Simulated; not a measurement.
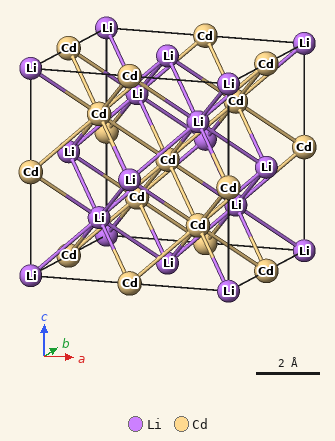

Lattice vibrations of a crystal of LiCd (a generated structure), at the zone centre. A ball-and-stick model of the conventional cell (4 times the calculation's cell), seen slightly off an axis. Lengths and directions refer to the drawn axes.

Computed with DFT PBE, scalar-relativistic, plane waves, PAW.

Input file:
```yaml
crystal:
  lattice:
    - [0.0, 3.3684424452, 3.3684424452]
    - [3.3684424452, 0.0, 3.3684424452]
    - [3.3684424452, 3.3684424452, 0.0]
  atoms:
    - { symbol: Li, position: [0.0, 0.0, 0.0] }
    - { symbol: Li, position: [0.25, 0.25, 0.25] }
    - { symbol: Cd, position: [0.5, 0.5, 0.5] }
    - { symbol: Cd, position: [0.75, 0.75, 0.75] }
basis:
  ecutwfc: 420
kpoints:
  mp_grid: { grid: [12, 12, 12] }
hamiltonian:
  xc: pbe
scf:
  occupations: { method: fermi_dirac, width: 0.15 }
output:
  eigenvalues: true
phonons:
  method: dfpt
  eigenvectors: true
  qmesh: [2, 2, 2]
  temperatures: { t_max: 1000, t_step: 100 }
  qpath:
    path:
      - [[0.0, 0.0, 0.0], [0.5, 0.0, 0.5], [0.625, 0.25, 0.625]]
      - [[0.375, 0.375, 0.75], [0.0, 0.0, 0.0], [0.5, 0.5, 0.5], [0.5, 0.25, 0.75], [0.5, 0.0, 0.5]]
    npoints: 8
```

Command:
```bash
dft run input.yaml --threads 1 --pin off --max-ram 2560MiB --backend cpu --events-out ev --progress --plain --runs-dir out
```

The frequencies depend somewhat on the k-mesh and the smearing.

> Give the spectrum at this point.

The calculation's cell holds 4 atoms, so there are 9 optical modes, in 3 levels. The optical modes span 2T₂g + T₁u. No level is unstable.

```tsv
level	symmetry	frequency (cm⁻¹)	activity
1	T₂g	110	Raman-active
2	T₁u	209	infrared-active
3	T₂g	311	Raman-active
```

In this calculation the crystal has no gap, so free carriers would screen its infrared response.

The modes drawn as arrows (one member of each degenerate set):

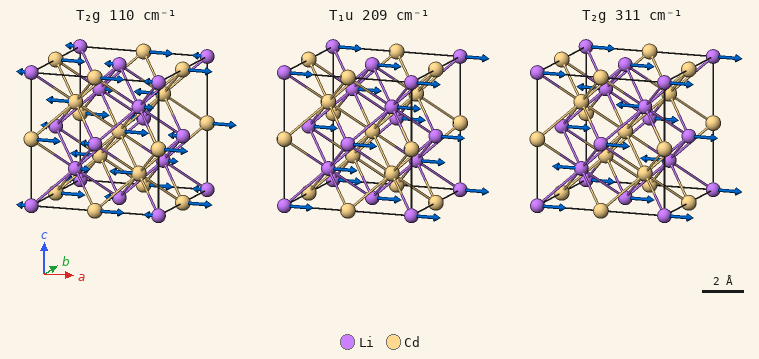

The PBE phonon run behind this took 12 min of wall time on one thread of Intel Xeon at 2.7 GHz, with a peak memory of 1.8 GiB. The host was shared, and the program was a development build.
